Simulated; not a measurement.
Run report: InSe, geometry relaxation (part 1 of 2)

InSe (slab, 4 atoms in the cell), computed with DFT, PBE, dispersion d3bj, plane waves, PAW, Ueff = 20 eV on Se p, no spin polarisation.

Some settings of this run were made unusual or wrong on purpose. Figures and captions count atoms from 1; the log counts them from 0 in places.

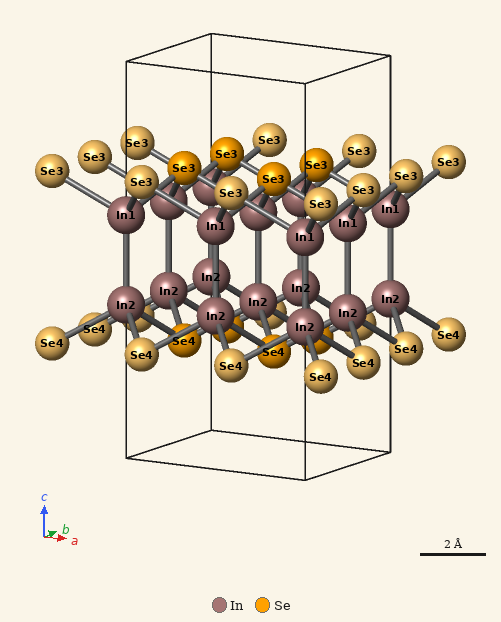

Figure 1. The starting structure (ball-and-stick view of the 2 × 2 repeat of the cell, with the vacuum cut short, seen slightly off an axis; neighbours outside the cell are drawn fainter; atoms are numbered from 1 in the order of the input). An atom can appear more than once, as a periodic image.

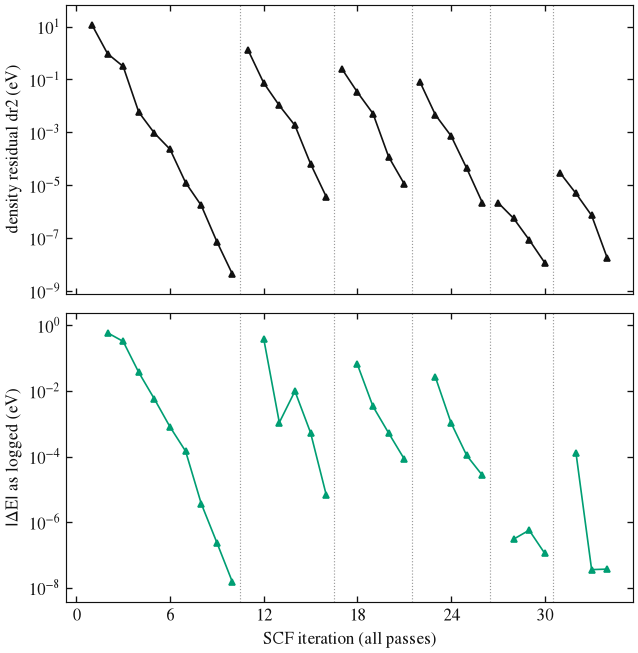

Figure 2. Convergence of the self-consistent field: density residual dr2 and size of the energy change against the SCF iteration. The dotted lines part the SCF passes of the relaxation: geometry steps, rejected trials and re-solves on a re-selected basis. The 6 passes take 4 to 10 iterations each, 34 in all.

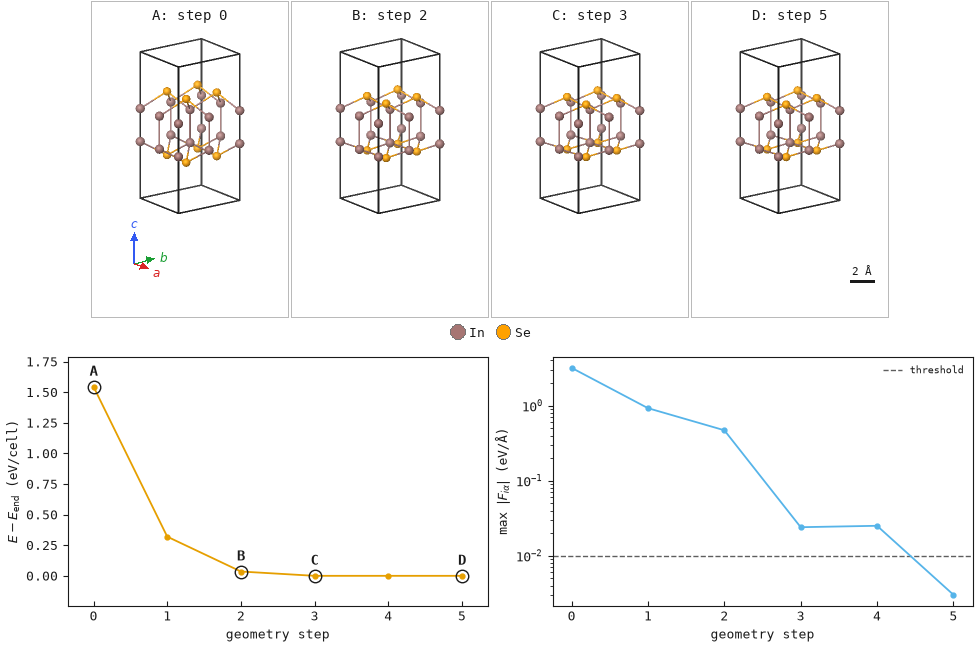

Figure 3. Frames of the relaxation (ball-and-stick view of the 2 × 2 repeat of the cell, with the vacuum cut short, seen slightly off an axis) above the curves, on which the letters mark them (the first geometry is step 0 here and step 1 in the log).

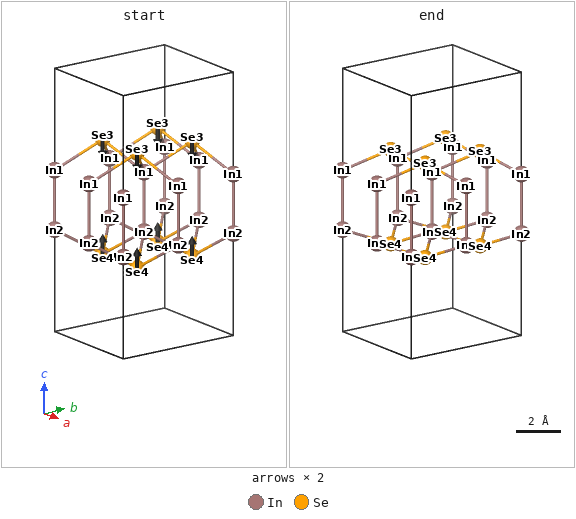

Figure 4. Before (left) and after (right) the relaxation, at one scale (ball-and-stick view of the 2 × 2 repeat of the cell, with the vacuum cut short, seen slightly off an axis). The black arrows give the displacements, magnified 2 times. The largest moves, 0.47 Å, are those of Se3 and Se4. In stays in place. The cell doesn't change. Distances before and after: In1–Se3 2.743 → 2.554 Å. Among the angles that change: Se3–In1–Se3 99.5° → 110.2°, In1–Se3–In1 99.5° → 110.2°, In2–In1–Se3 118.2° → 108.8°. After 5 geometry steps the energy has fallen by 1.545 eV per cell of the calculation. The largest force component goes from 3.2 to 0.003 eV/Å. (Atoms are counted from 1 in the order of the input.)

The input that produced these results follows, with the program's output.

Input file:
```yaml
crystal:
  lattice:
    - [4.1881115381, 0.0, 0.0]
    - [-2.0940557691, 3.6270109858, 0.0]
    - [0.0, 0.0, 34.0]
  atoms:
    - { symbol: In, position: [0.0, 0.0, 0.5411060957] }
    - { symbol: In, position: [0.0, 0.0, 0.4588939043] }
    - { symbol: Se, position: [0.3333333333, 0.6666666667, 0.5792118161] }
    - { symbol: Se, position: [0.3333333333, 0.6666666667, 0.4207881839] }
  periodic: [true, true, false]
basis:
  ecutwfc: 420
kpoints:
  mp_grid: { grid: [12, 12, 1] }
hamiltonian:
  xc: pbe
  dispersion: d3bj
  hubbard: { sites: [{ species: Se, l: p, u_eff: 20.0 }] }
scf:
  occupations: { method: gaussian, width: 0.02 }
  max_iter: 50
output:
  forces: true
  eigenvalues: true
  stress: true
relax:
  adjacent_minimum: "off"
  f_tol: 0.01
  max_steps: 40
```

Launch command:
```bash
dft run input.yaml --threads 2 --pin off --max-ram 5120MiB --backend cpu --events-out ev --progress --plain --runs-dir out
```

Output:
```
Warning: output.stress: scf.convergence.dr2_threshold = 1e-7 eV (the SCF's general default) is looser than the 4e-10 eV advised for a printed stress (1e-10 eV for each atom of the cell: 4). What an SCF threshold leaves in a stress goes as its square root, and in the free energy as the threshold itself, and one threshold admits the most on a small cell: of the crystals measured, under no hybrid functional and no lock of the moments, on runs that ended without the residual-converged pass, on stresses that held no estimate of that error, the worst erred by over 100 MPa in a component at 1e-7 eV an atom and by under 5 at 1e-10. Every solve of this run answers to scf.convergence.dr2_threshold, and the tensor of one is reported: a single SCF on the reported geometry and on this run's grids (its basis.xc_grid and basis.ecutrho_ratio typed), with scf.convergence.dr2_threshold at 4e-10 eV or tighter, prints it and tightens no other solve. Else set scf.convergence.dr2_threshold to 4e-10 eV or tighter. The threshold is an SCF's pass mark: one that does not reach it within its budget of iterations ends unconverged, or closes short of it on a stop that the run arms, and scf.convergence.dr2_threshold's page says what that costs each kind of run
The last accepted step is kept in [file] (removed where the run ends without a failure and the disk answers)
In: projections on atomic orbitals take those of the free atom [Kr] 4d10 5s2 5p1, of charge +0.00 (hamiltonian.pseudopotentials.projection_atoms); the dataset's partial waves leave at most 3.8e-6 of an orbital's norm unspanned inside its sphere
Se: projections on atomic orbitals take those of the free atom [Ar] 3d10 4s2 4p4, of charge +0.00 (hamiltonian.pseudopotentials.projection_atoms); the dataset's partial waves leave at most 2.3e-6 of an orbital's norm unspanned inside its sphere
Engine: dft, x86_64-unknown-linux-gnu
Pseudopotentials: kind: paw
Pseudopotential: In, paw, valence charge 13, recommended cutoff 420 eV (normal), In.paw
Pseudopotential: Se, paw, valence charge 16, recommended cutoff 420 eV (normal), Se.paw
Functional definition: PBE
  parameter kappa = 0.804
  parameter beta = 0.06672455060314922
  exchange = pbe_x(kappa = kappa, mu = beta*pi^2/3)
  correlation = pbe_c(beta = beta)
Crystal: 4 atoms, lattice volume = 516.471 Å³
Basis set: ecut = 420 eV, 9971 PW (Γ), exchange–correlation on 60×60×480 points (8 copies of the dense FFT grid, shifted against one another)
Bands: 35, of which v1, the nominal top of the filled ones, is band 29 counted from 1 (28 counted from 0)
Symmetry: 12 space group operations
Space group: P-6m2 (ITA 187), of the structure as read, at distance tolerance 8.0e-5 Å
k-points: 19 of 144 (time reversal used)
Non-local potential: In, projectors of the file, l = 0: 2, l = 1: 2, l = 2: 2, l = 3: 2
Non-local potential: Se, projectors of the file, l = 0: 2, l = 1: 2, l = 2: 3, l = 3: 1
PAW form: soft (Blöchl's): semilocal exchange-correlation on the pseudo side does not see the compensation charge
PAW one-centre angular grid: In, 590 points (default); XC on 64 Gauss nodes
PAW one-centre angular grid: Se, 590 points (default); XC on 64 Gauss nodes
Initial density: superposition of atomic densities (neutral atoms: chi_scale 0, normalization atom)
Initial wavefunctions: pseudopotential atomic-orbital guess
Functional: x = pbe(κ = 0.804, μ = 0.2195149727645171), c = pbe(β = 0.06672455060314922)
SCF iter   1: F=—  HF=-22117.333409 eV  |F-HF|=—  |Δ(HF+E_count)|=         —  Δρ=2.55e-2  dr2=1.17e1  ethr=3.10e-3  ⟨swp⟩=11.7  Hψ=3659  notcnv=0
preconditioner: auto → Resta (q_TF=auto, 1.895 Å⁻¹)  ε∞=1.5  [insulator: Δε(μ)=2.374 eV  Ē_g=13.713 eV  σ=0.020 eV  W_gap=1.00  n_scr=74 (ndim 8)  ℏωp=10.1 eV  f_vac=0.732  D(μ)=0.00/eV (n_scr^D=0)  ε∞_Penn≈1.5  vacuum switching on, ρ_ref=1.4e-2 e/Å³]
SCF iter   2: F=—  HF=-22116.736927 eV  |F-HF|=—  |Δ(HF+E_count)|=   5.96e-1  Δρ=1.23e-2  dr2=9.46e-1  ethr=3.10e-3  ⟨swp⟩=6.1  Hψ=2146  notcnv=0  defer=23
SCF iter   3: F=—  HF=-22117.061442 eV  |F-HF|=—  |Δ(HF+E_count)|=   3.25e-1  Δρ=4.53e-3  dr2=3.12e-1  ethr=1.63e-3  ⟨swp⟩=3.6  Hψ=1497  notcnv=0  defer=23
SCF iter   4: F=—  HF=-22117.098263 eV  |F-HF|=—  |Δ(HF+E_count)|=   3.68e-2  Δρ=1.13e-3  dr2=5.82e-3  ethr=5.39e-4  ⟨swp⟩=4.2  Hψ=1286  notcnv=0  defer=23
SCF iter   5: F=—  HF=-22117.103959 eV  |F-HF|=—  |Δ(HF+E_count)|=   5.70e-3  Δρ=3.39e-4  dr2=9.41e-4  ethr=1.00e-5  ⟨swp⟩=4.5  Hψ=1836  notcnv=0  defer=23
SCF iter   6: F=—  HF=-22117.104763 eV  |F-HF|=—  |Δ(HF+E_count)|=   8.03e-4  Δρ=1.41e-4  dr2=2.31e-4  ethr=1.62e-6  ⟨swp⟩=3.8  Hψ=1684  notcnv=0  defer=23
SCF iter   7: F=—  HF=-22117.104908 eV  |F-HF|=—  |Δ(HF+E_count)|=   1.45e-4  Δρ=4.06e-5  dr2=1.26e-5  ethr=3.98e-7  ⟨swp⟩=3.9  Hψ=1574  notcnv=0  defer=23
iter 8 did not close the SCF: its close was put off until two iterations running show no level that it waits for move by more than its bar (scf_convergence_deferred on its scf_iter line)
SCF iter   8: F=-22117.104911 eV  HF=-22117.104911 eV  |F-HF|=8.00e-7  |Δ(HF+E_count)|=   3.67e-6  Δρ=1.40e-5  dr2=1.74e-6  ethr=4.31e-9  ⟨swp⟩=20.7  Hψ=4755  notcnv=0
iter 9 did not close the SCF: its close was put off until two iterations running show no level that it waits for move by more than its bar (scf_convergence_deferred on its scf_iter line)
SCF iter   9: F=-22117.104912 eV  HF=-22117.104912 eV  |F-HF|=6.02e-8  |Δ(HF+E_count)|=   2.38e-7  Δρ=3.56e-6  dr2=7.47e-8  ethr=3.01e-9  ⟨swp⟩=5.0  Hψ=2766  notcnv=0
SCF iter  10: F=-22117.104912 eV  HF=-22117.104912 eV  |F-HF|=3.46e-10  |Δ(HF+E_count)|=   1.47e-8  Δρ=8.09e-7  dr2=4.37e-9  ethr=1.29e-10  ⟨swp⟩=3.1  Hψ=2403  notcnv=0
SCF 1 converged in 10 iterations: F = -22117.104912 eV  dr2 = 4.37e-9
  greatest PAW one-centre occupation: 1.000 electrons in one spin orbital (limit 2), on the Se atom at site 2 (counted from 0), in its partial waves of l = 2
relax step   1: F+E_penalty+E_count = -22117.10491158 eV  Δ(F+E_penalty+E_count) = +0.000e0 eV  max|allowed force component| = 3.190e0 eV/Å  Δτ_max = 0.0000 Å  (10 SCF iters, dr2 threshold 2.50e-6 eV, accepted)
Initial density: handed on by an earlier stage of this run
Initial wavefunctions: those handed on with the density
iter 1 solved again at ethr=2.23e-3 eV; its pass at ethr=3.10e-3 eV (dr2=1.29e0 eV) is discarded
SCF iter   1: F=—  HF=-22118.712030 eV  |F-HF|=—  |Δ(HF+E_count)|=         —  Δρ=7.68e-3  dr2=1.29e0  ethr=2.23e-3  ⟨swp⟩=1.2  Hψ=3273  notcnv=0  defer=1
preconditioner: auto → Resta (q_TF=auto, 1.895 Å⁻¹)  ε∞=1.4  [insulator: Δε(μ)=2.381 eV  Ē_g=15.081 eV  σ=0.020 eV  W_gap=1.00  n_scr=74 (ndim 8)  ℏωp=10.1 eV  f_vac=0.744  D(μ)=0.00/eV (n_scr^D=0)  ε∞_Penn≈1.4  vacuum switching on, ρ_ref=1.6e-2 e/Å³]
SCF iter   2: F=—  HF=-22118.318044 eV  |F-HF|=—  |Δ(HF+E_count)|=   3.94e-1  Δρ=4.41e-3  dr2=7.41e-2  ethr=2.23e-3  ⟨swp⟩=4.5  Hψ=1285  notcnv=0  defer=1
SCF iter   3: F=—  HF=-22118.319131 eV  |F-HF|=—  |Δ(HF+E_count)|=   1.09e-3  Δρ=1.55e-3  dr2=1.04e-2  ethr=1.28e-4  ⟨swp⟩=3.5  Hψ=1464  notcnv=0  defer=22
SCF iter   4: F=—  HF=-22118.329016 eV  |F-HF|=—  |Δ(HF+E_count)|=   9.89e-3  Δρ=4.43e-4  dr2=1.84e-3  ethr=1.79e-5  ⟨swp⟩=3.6  Hψ=1536  notcnv=0  defer=22
SCF iter   5: F=—  HF=-22118.329552 eV  |F-HF|=—  |Δ(HF+E_count)|=   5.36e-4  Δρ=1.02e-4  dr2=6.52e-5  ethr=3.18e-6  ⟨swp⟩=3.3  Hψ=1397  notcnv=0  defer=22
SCF iter   6: F=-22118.329546 eV  HF=-22118.329545 eV  |F-HF|=1.12e-6  |Δ(HF+E_count)|=   6.90e-6  Δρ=2.36e-5  dr2=3.76e-6  ethr=1.12e-7  ⟨swp⟩=17.5  Hψ=3683  notcnv=0
SCF 2 converged in 6 iterations: F = -22118.329546 eV  dr2 = 3.76e-6
relax step   2: F+E_penalty+E_count = -22118.32954594 eV  Δ(F+E_penalty+E_count) = -1.225e0 eV  max|allowed force component| = 9.257e-1 eV/Å  Δτ_max = 0.1949 Å  (6 SCF iters, dr2 threshold 1.00e-4 eV, accepted)
iter 1 solved again at ethr=4.40e-4 eV; its pass at ethr=3.10e-3 eV (dr2=2.55e-1 eV) is discarded
```

Timing: the run behind this (4 atoms in its input) took 2.1 min (wall time) on 2 threads of Intel Xeon Platinum 8259CL (Skylake/Cascade Lake), with a peak memory of 0.99 GiB. The host was shared, and the program was a development build.
